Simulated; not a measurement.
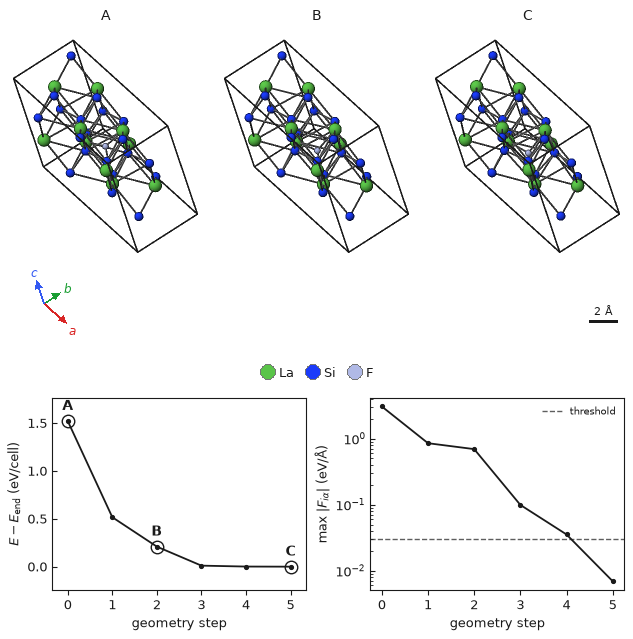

Frames of a relaxation of a defect cell of composition La10Si20F, marked on the history of the run. The picture is a ball-and-stick view of the cell of the calculation (origin shifted), seen slightly off an axis.

Atoms near the defect were shaken at random by about 0.05 Å in each direction, so part of the fall in energy undoes that.

Level of theory: DFT PBEsol, scalar-relativistic, plane waves, PAW. (plane-wave cutoff 420 eV; k-point mesh 3 × 3 × 3; occupations gaussian; smearing width 0.05 eV; no spin polarisation; atoms relaxed in a fixed cell; force threshold 0.03 eV/Å; at most 40 steps)

Q: Describe the path.

A: The atom that moves furthest is the F atom (0.51 Å along [1 −2 −2]). By element the largest moves are F 0.51 Å, Si 0.41 Å, La 0.08 Å. The cell stays as it was. Near-neighbour distances that change, for instance: F–La 2.885 → 2.424 Å, F–Si 2.157 → 2.490 Å, La–Si 3.192 → 3.514 Å, F–Si 2.188 → 2.506 Å. Bond angles that change, for instance: La–F–La 139.4° → 115.4°, La–F–La 115.2° → 129.3°, La–F–La 105.3° → 115.3°. Over 5 geometry steps the energy falls by 1.522 eV per cell of the calculation. The largest force component goes from 3.1 to 0.0069 eV/Å. From step 0 to 2: the F atom moves most (0.33 Å), energy −1.312 eV per cell of the calculation. From step 2 to 5: a Si atom moves most (0.19 Å), energy −0.209 eV per cell of the calculation.

Limits of the set-up: the cell has an odd number of electrons but was run without spin polarisation.

Timing: the PBEsol relaxation behind this (31 atoms in its input) needed 4.1 min (wall time) on 8 threads of Arm Neoverse V2, with a peak memory of 3.7 GiB. Launch command: `dft run input.yaml --threads 8 --pin off --max-ram 14336MiB --backend cpu --events-out ev --progress --plain --runs-dir out`. The host was shared, so the time is rough. The program was a development build.
